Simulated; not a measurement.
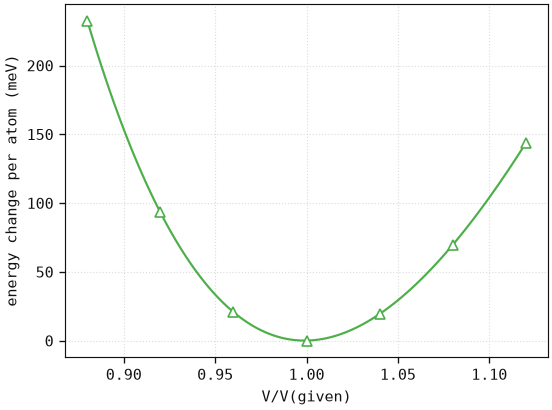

The figure shows the energy change per atom against V/V(given).

Computed with an electronic-structure code: plane-wave DFT, scalar-relativistic PAW made under PBE with cores redone for the functional, no dispersion; the given relaxed cell is scaled uniformly, energy at zero smearing counts from the unscaled cell, pressure at the given Fermi-Dirac smearing is positive in compression. Level: r2SCAN, no spin polarisation.

Question: For which of these solids was it computed?
A. Na, P6/mmm (No. 191), 38.0 Å³/atom
B. C, P6_3/mmc (No. 194), 5.7 Å³/atom
C. Pt, P6/mmm (No. 191), 15.7 Å³/atom

Answer: C, Pt: energy change per atom from 0 meV to 233 meV, V0 15.67 Å³/atom, B0 256 GPa. The others give: C, energy change per atom from 0 meV to 140 meV, V0 5.656 Å³/atom, B0 451 GPa; Na, energy change per atom from 0.00 meV to 15.30 meV, V0 37.92 Å³/atom, B0 7.51 GPa.

For C, limits of the calculation: bonds stretch with the cell, so the curve is stiffer than the relaxed crystal.

Timing: 21 timed runs behind this (r2SCAN equation of state; inputs of 3 to 4 atoms) needed 3.2 to 27 s of wall time each (median 17 s), on one thread of Intel Xeon Platinum 8259CL (Skylake/Cascade Lake). The hosts were shared, so the times are rough. The program was a development build.
